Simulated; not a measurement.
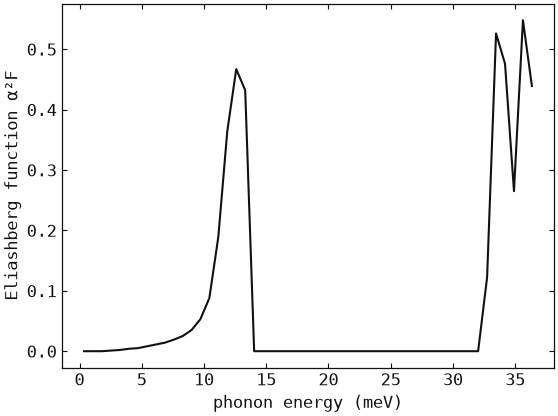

The figure shows the Eliashberg function α²F against phonon energy for ThP, space group Fm-3m (No. 225) (cell built by us, not taken from a database).

Cell as given: a = 4.102 Å, b = 4.102 Å, c = 4.102 Å, α = 60.00°, β = 60.00°, γ = 60.00°; 2 atoms.

How it was computed, with an electronic-structure code: plane-wave density functional theory, PAW datasets, Methfessel-Paxton smearing 0.2 eV: Eliashberg function alpha2F from a displaced supercell, averaged over each step of the axis. Level: PBEsol, no spin polarisation.

```json
{"setting": "PAW set", "value": "soft_2"}
{"setting": "wave cutoff", "value": "420 eV"}
{"setting": "k mesh", "value": "10×10×10"}
{"setting": "supercell", "value": "(2, 2, 2)"}
{"setting": "fine mesh", "value": "20×20×20"}
```

### Where are the peaks of the Eliashberg function, and where does it end?

The strongest peak lies near 35.6 meV, with others near 12.6 and 33.5 meV; the spectrum ends near 36.7 meV.

Note: no spin-orbit coupling, which matters for these elements; not converged in the fine mesh; small supercell, couplings not converged in it.

Cost: the PBEsol phonon run behind this needed 39 s of wall time on 8 threads of Intel Xeon Platinum 8488C (Sapphire Rapids), with a peak memory of 2.2 GiB. Command: `dft run input.yaml --threads 8 --pin off --max-ram 15360MiB --backend cpu --events-out ev --progress --plain --runs-dir out`. The host was shared with other jobs. The program was a development build.
